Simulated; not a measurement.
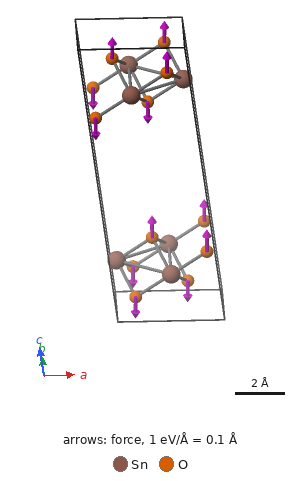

Starting geometry of crystalline SnO₂ (built on the TiS2-12 type type) with the computed forces as purple arrows. Style: ball-and-stick. Shown: the conventional cell (2 times the calculation's cell), from a free direction. Lengths and directions refer to the drawn axes.

Level of theory: DFT, PBEsol, plane waves, PAW.

The input:
```yaml
crystal:
  lattice:
    - [2.20673928, -1.2739967, 0.0]
    - [2.20673928, 1.2739967, 0.0]
    - [-1.65348753, 0.0, 12.95119828]
  atoms:
    - { symbol: Sn, position: [0.43624758, 0.43624758, 0.82913222] }
    - { symbol: Sn, position: [0.56375242, 0.56375242, 0.17086778] }
    - { symbol: O, position: [0.07206526, 0.07206526, 0.74846194] }
    - { symbol: O, position: [0.92793474, 0.92793474, 0.25153806] }
    - { symbol: O, position: [0.79918654, 0.79918654, 0.90961896] }
    - { symbol: O, position: [0.20081346, 0.20081346, 0.09038104] }
kpoints:
  mp_grid: { grid: [10, 10, 2] }
hamiltonian:
  xc: pbesol
scf:
  occupations: { method: fermi_dirac, width: 0.03 }
relax:
  f_tol: 0.01
  cell: {}
  max_steps: 120
```

Command:
```bash
dft run input.yaml --threads 2 --pin off --max-ram 2211MiB --backend cpu --events-out ev --progress --plain --runs-dir out
```

Q: What follows when this structure is relaxed?

A: It isn't relaxed: the largest force vector, on O atoms, is 10.52 eV/Å. The final displacements have little in common with the starting forces (cosine between the two patterns 0.21). The largest moves relative to the cell, 1.31 Å, are those of O3 and O4. O4 goes along [2 0 1]. Largest moves by element: O 1.31 Å, Sn 1.13 Å. Cell: a 4.413 → 5.561 Å (+26.0 %), b 2.548 → 3.211 Å (+26.0 %), c 13.056 → 9.050 Å (−30.7 %), β 97.3° → 101.8°. Volume +8.6 %. Near-neighbour distances that change, for instance: Sn1–Sn1 2.548 → 3.211 Å, Sn1–O3 1.803 → 2.102 Å. Bond angles that change, for instance: Sn2–O4–Sn2 89.9° → 99.6°. The space group (tolerance 0.01 Å) goes from C2/m (No. 12) to R-3m (No. 166). The energy falls by 17.775 eV per cell of the calculation in 28 accepted moves (34 points after the start). The largest force component goes from 11 to 0.0013 eV/Å. Pressure: 171.80 GPa at the start and 0.00 GPa at the end. The line search rejected the trial steps at points 17, 19 of the run, counted from 0. At 4 points the geometry stayed and the basis and grid were re-selected for the new cell (energy shift of 0.888 eV per cell of the calculation at most each time). Cost: 5.2 min on 2 threads of Intel(R) Xeon(R) Processor @ 2.50GHz (Skylake/Cascade Lake) (shared host), peak memory 0.47 GiB.
